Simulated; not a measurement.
KTaO3: band-structure calculation (part 2 of 2)

The same run, continued: KTaO3 (Pm-3m, 5 atoms in the cell); DFT, HSE06, plane waves, PAW, no spin polarisation; cutoff 420 eV, 4×4×4 k-mesh, fixed occupations. The structure was built on a prototype by a generator; it need not be a known phase. The geometry comes from this level: r2SCAN (a point of a series of strains). It belongs to a series of runs on one base structure; here: hydrostatic strain -4.0%.

**Output, continued**
```
  k-point 0: bands = ["-60.4343", "-25.7744", "-25.7744", "-25.7744", "-19.6774", "-10.1840", "-9.4697", "-9.4697", "-1.9248", "-1.9248", "-1.9248", "6.8991", "6.8991", "6.8991", "8.1032", "8.1032", "8.1032", "8.8723", "8.8723", "8.8723", "13.3300", "13.3300", "13.3300", "18.8105", "19.2547"]
  k-point 1: bands = ["-60.4337", "-25.8759", "-25.7686", "-25.7686", "-19.6461", "-10.1057", "-9.4521", "-8.8392", "-1.8928", "-1.8928", "-1.7941", "5.1807", "6.7176", "6.7176", "7.3383", "7.3383", "7.4927", "7.7896", "8.6793", "8.6793", "13.4435", "15.1805", "15.1805", "19.4223", "19.8581"]
  k-point 2: bands = ["-60.4331", "-25.9743", "-25.7628", "-25.7628", "-19.6154", "-10.1556", "-9.4345", "-7.9049", "-1.8609", "-1.8609", "-1.6606", "3.0869", "6.4140", "6.4140", "6.8797", "6.8797", "6.9022", "7.5030", "8.6017", "8.6017", "13.5640", "17.0119", "17.0119", "19.4382", "21.1055"]
  k-point 9: bands = ["-60.4306", "-25.9461", "-25.9461", "-25.9461", "-19.5649", "-7.8841", "-7.8841", "-7.8841", "-2.3874", "-2.3874", "-2.3874", "3.0142", "3.0142", "3.2603", "4.8834", "4.8834", "4.8834", "9.4420", "9.4420", "9.4420", "18.9962", "18.9962", "18.9962", "20.5846", "20.5846"]
```

**File bands.tsv**
```
# k_distance	band_0	band_1	band_2	band_3	band_4	band_5	band_6	band_7	band_8	band_9	band_10	band_11	band_12	band_13	band_14	band_15	band_16	band_17	band_18	band_19	band_20	band_21	band_22	band_23	band_24
# fermi_ev = 9.442000
# lock_threshold_ev = 1e-6
# [0, 0, 0] at k_distance = 0.000000
# [0, 0.5, 0] at k_distance = 0.820147
# [0.5, 0.5, 0] at k_distance = 1.640293
# [0.5, 0.5, 0.5] at k_distance = 2.460440
# levels_relative_to = fermi_ev
# free_energy_ev = -13178.437376
# largest_residual_norms_ev = 2.102e-4 1.674e-4 1.879e-4 2.305e-4 1.998e-4 2.157e-4 4.941e-4 5.131e-4 8.314e-4 8.997e-4 6.930e-4 2.089e-3 2.052e-3 1.144e-3 1.981e-3 2.089e-3 1.822e-3 1.905e-3 1.762e-3 1.141e-3 8.738e-4 8.971e-4 1.276e-3 7.736e-4 9.094e-4
0.000000	-69.876292	-35.216427	-35.216427	-35.216427	-29.119364	-19.626034	-18.911657	-18.911657	-11.366813	-11.366813	-11.366813	-2.542948	-2.542948	-2.542948	-1.338796	-1.338796	-1.338796	-0.569694	-0.569694	-0.569694	3.888016	3.888016	3.888016	9.368549	9.812655
0.820147	-69.875119	-35.416277	-35.204765	-35.204765	-29.057363	-19.597607	-18.876499	-17.346902	-11.302923	-11.302923	-11.102641	-6.355144	-3.027992	-3.027992	-2.562302	-2.562302	-2.539821	-1.939050	-0.840324	-0.840324	4.122037	7.569884	7.569884	9.996235	11.663492
1.640293	-69.873887	-35.400821	-35.400821	-35.192981	-29.035981	-19.156042	-17.453571	-17.453571	-11.337055	-11.337055	-11.174944	-6.446042	-6.321498	-5.565239	-3.464938	-3.464938	-1.670901	-1.670901	-1.496893	-0.052208	7.626957	7.626957	9.285718	11.127321	12.631778
2.460440	-69.872629	-35.388097	-35.388097	-35.388097	-29.006896	-17.326125	-17.326125	-17.326125	-11.829440	-11.829440	-11.829440	-6.427802	-6.427802	-6.181717	-4.558565	-4.558565	-4.558565	0.000000	0.000000	0.000000	9.554230	9.554230	9.554230	11.142607	11.142607
```

**File rho_z.tsv**
```
# z_ang	rho[e/angstrom^3]
# format = dft-planar-average/11
# lattice	3.830525859	0.000000000	0.000000000
# lattice	0.000000000	3.830525859	0.000000000
# lattice	0.000000000	0.000000000	3.830525859
# sites	5
# site	19	0.000000000	0.000000000	0.000000000
# site	73	1.915262929	1.915262929	1.915262929
# site	8	1.915262929	1.915262929	0.000000000
# site	8	1.915262929	0.000000000	1.915262929
# site	8	0.000000000	1.915262929	1.915262929
0.000000	9.591786e-1
0.141871	9.131850e-1
0.283743	7.832301e-1
0.425614	6.036908e-1
0.567485	4.300932e-1
0.709357	3.038517e-1
0.851228	2.375483e-1
0.993099	2.375911e-1
1.134971	3.196094e-1
1.276842	4.976450e-1
1.418713	7.717666e-1
1.560585	1.099075e0
1.702456	1.385251e0
1.844327	1.545555e0
1.986199	1.545555e0
2.128070	1.385251e0
2.269941	1.099075e0
2.411813	7.717666e-1
2.553684	4.976450e-1
2.695555	3.196094e-1
2.837427	2.375911e-1
2.979298	2.375483e-1
3.121169	3.038517e-1
3.263041	4.300932e-1
3.404912	6.036908e-1
3.546783	7.832301e-1
3.688655	9.131850e-1
```

**File v_z.tsv**
```
# z_ang	v_es[eV]	v_tot[eV]
# format = dft-planar-average/11
# xc	hse06
# density_cutoff_ev	1680
# datasets	K=:simpson_from_first_knot:soft:fock:shift=0	Ta=:simpson_from_first_knot:soft:fock:shift=0	O=:simpson_from_first_knot:soft:fock:shift=0
# lattice	3.830525859	0.000000000	0.000000000
# lattice	0.000000000	3.830525859	0.000000000
# lattice	0.000000000	0.000000000	3.830525859
# sites	5
# site	19	0.000000000	0.000000000	0.000000000
# site	73	1.915262929	1.915262929	1.915262929
# site	8	1.915262929	1.915262929	0.000000000
# site	8	1.915262929	0.000000000	1.915262929
# site	8	0.000000000	1.915262929	1.915262929
0.000000	3.833681e0	-6.035329e0
0.141871	4.277910e0	-5.472063e0
0.283743	5.559146e0	-3.853253e0
0.425614	7.342968e0	-1.568111e0
0.567485	9.370009e0	1.011939e0
0.709357	1.089984e1	3.037472e0
0.851228	1.132202e1	3.673241e0
0.993099	1.074889e1	3.066425e0
1.134971	9.488357e0	1.362366e0
1.276842	7.087664e0	-2.052907e0
1.418713	3.435100e0	-6.807870e0
1.560585	-2.239516e-1	-1.143847e1
1.702456	-3.227191e0	-1.512702e1
1.844327	-4.957604e0	-1.720541e1
1.986199	-4.957604e0	-1.720541e1
2.128070	-3.227191e0	-1.512702e1
2.269941	-2.239516e-1	-1.143847e1
2.411813	3.435100e0	-6.807870e0
2.553684	7.087664e0	-2.052907e0
2.695555	9.488357e0	1.362366e0
2.837427	1.074889e1	3.066425e0
2.979298	1.132202e1	3.673241e0
3.121169	1.089984e1	3.037472e0
3.263041	9.370009e0	1.011939e0
3.404912	7.342968e0	-1.568111e0
3.546783	5.559146e0	-3.853253e0
3.688655	4.277910e0	-5.472063e0
```

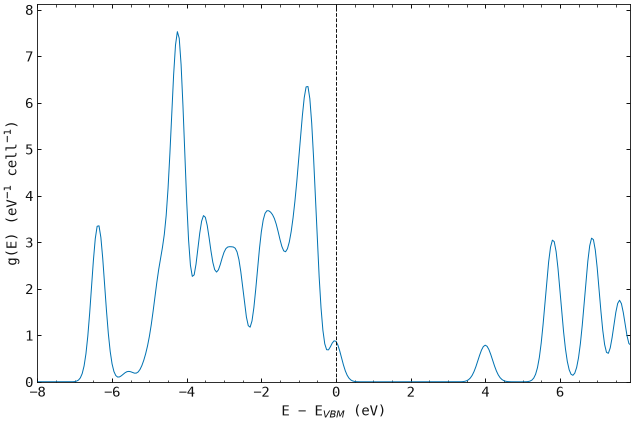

Density of states (the curve is built from the levels of the k mesh with Gaussians 0.4 eV wide, which also blur the band edges), with energies from the valence-band top. There is a gap of 3.89 eV on the k-point mesh. Small ripples come from the finite k-point mesh.

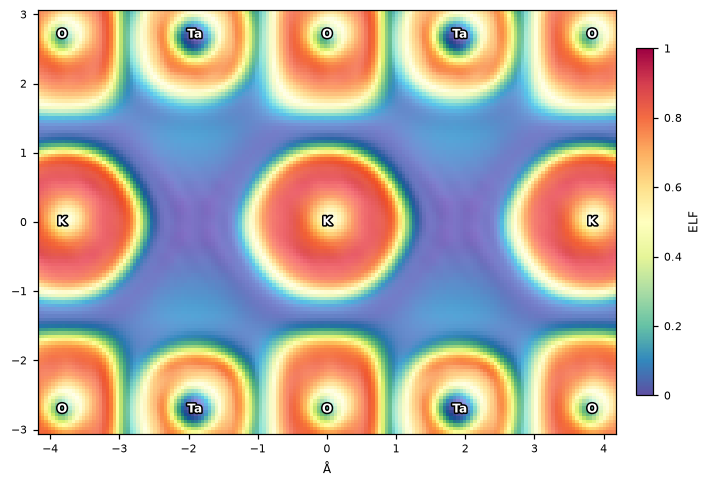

Electron localisation function on the (11̄0) plane of the conventional cell. The section cuts through K, Ta and O sites. Ta–O (1.92 Å): the ELF peaks at about 0.85 in the valence shell of O, 0.6 Å from its nucleus, and drops to about 0.20 between the two atoms. The strong features right at K and Ta lie inside the PAW spheres (semicore, d or f shells) and say nothing about bonding. The plotted fields are those of the smooth pseudo-waves, so they aren't physical inside the PAW spheres.

This output came from the following input.

**Input**
```yaml
crystal:
  lattice:
    - [3.8305258589, 0.0, 0.0]
    - [0.0, 3.8305258589, 0.0]
    - [0.0, 0.0, 3.8305258589]
  atoms:
    - { symbol: K, position: [0.0, 0.0, 0.0] }
    - { symbol: Ta, position: [0.5, 0.5, 0.5] }
    - { symbol: O, position: [0.5, 0.5, 0.0] }
    - { symbol: O, position: [0.5, 0.0, 0.5] }
    - { symbol: O, position: [0.0, 0.5, 0.5] }
kpoints:
  mp_grid: { grid: [4, 4, 4] }
  band_path:
    path: [[0.0, 0.0, 0.0], [0.0, 0.5, 0.0], [0.5, 0.5, 0.0], [0.5, 0.5, 0.5]]
    npoints: 1
hamiltonian:
  xc: hse06
scf:
  occupations: { method: fixed }
  n_extra_bands: 5
output:
  forces: true
  stress: true
  eigenvalues: true
  write_density: true
  write_potential: true
  elf: true
  volumetric_format: npy
```

**Results in brief**

```csv
quantity,value
outcome,converged
space group (tolerance 0.01 Å),Pm-3m (221)
electrons treated,40
free energy,−13178.4374 eV
Fermi energy,9.442 eV
gap on the k-point mesh,3.89 eV
pressure,32.88 GPa
largest force (length of the vector),under 0.001 eV/Å
hardware,"1 × NVIDIA H100 80GB HBM3, 2 threads of AMD EPYC (Zen 3), 144 GiB of memory available, shared host"
wall time,36 s (CPU time 41 s)
peak memory,1.9 GiB
```

**Remarks**

Warnings of the run: the exchange loop's threshold is looser than advised for the stress; the SCF threshold is looser than advised for the printed stress. Spin–orbit coupling is left out, which matters for Ta. The cell is under a pressure of 33 GPa at this level, so it is not at its volume of zero pressure.
